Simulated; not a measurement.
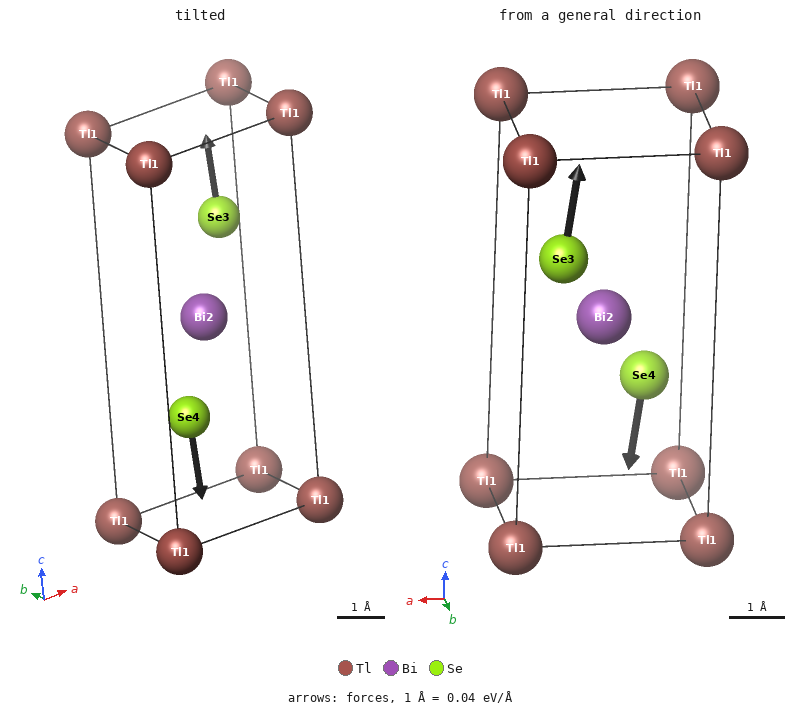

We look at a spheres-only model of the crystal slightly off an axis and from a general direction. Atoms at the boundary of the cell (the run's own, in a reduced setting) (the box) are drawn once for each face, edge or corner they touch. The arrows are the computed forces on the atoms.

System: TlBiSe2. Electronic-structure method: DFT, PBE, plane waves, PAW. Parameters: cutoff 420 eV, k-points about 0.20 Å⁻¹ apart, Fermi-Dirac smearing of 0.02 eV, no spin polarisation.

Q: Is this an equilibrium geometry?

A: No. The atoms still feel forces of up to about 0.057 eV/Å, above a usual threshold of 0.01 to 0.03 eV/Å.

Q: Where does the largest force act?

A: Se3 and Se4, about 0.057 eV/Å.

It goes back to a structure type filled with these elements by a generator (whether the compound takes this form wasn't checked). The cell was then strained or its atoms displaced on purpose. It went into a calculation with the program.

Cost: the PBE single point behind this (4 atoms in its input) took 6.8 s (wall time) on 4 threads (processor not recorded). The program was a development build.
